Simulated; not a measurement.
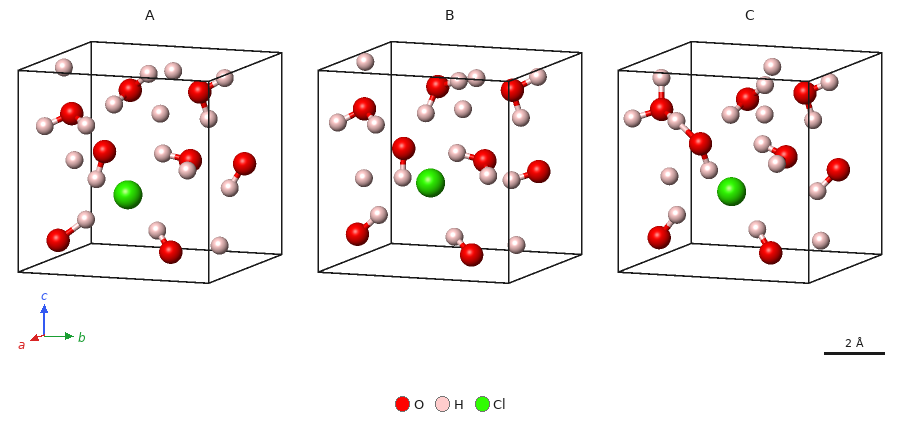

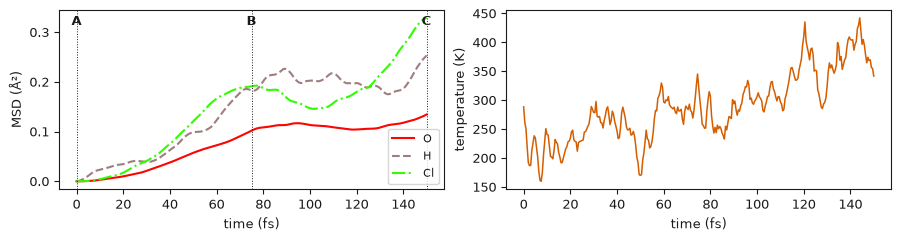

First-principles dynamics of a periodic cell with 8 H2O + 1 HCl at 0.937 g/cm³, 150 fs long. Frames (A at 0 fs, B at 75 fs, C at 150 fs) and the history of the run. A ball-and-stick model of the simulation cell, seen slightly off an axis.

Theory: DFT PBE, scalar-relativistic, plane waves, PAW. Run with plane-wave cutoff 420 eV; k-point mesh 1 × 1 × 1; Fermi-Dirac smearing 0.05 eV; low-accuracy preset; Langevin thermostat (NVT); set temperature 300 K; time step 0.5 fs; friction 0.02 per fs.

What happens in this trajectory?

Answer. Over the second half the temperature averages 327 K (spread ±50 K). The potential energy still changes at the end, so equilibrium isn't shown. The potential energy in the second half lies on average 24.6 meV per atom above the first frame. Root-mean-square distances from the starting positions over the second half, with the common drift of all atoms taken out: H 0.45 Å, Cl 0.45 Å, O 0.34 Å. The heavy atoms stay within a fraction of a molecule's size of their starting places; so short a run doesn't tell a liquid from a solid. Bond changes: one H–O bond forms at about 112 fs.

Limits of the set-up: the program's low-accuracy preset was used; the periodic images lie only 6.8 Å apart, so the values are limited by the cell's size.

Cost: 7.8 min on 1 thread of Arm Neoverse V1 (shared host), peak memory 0.36 GiB.
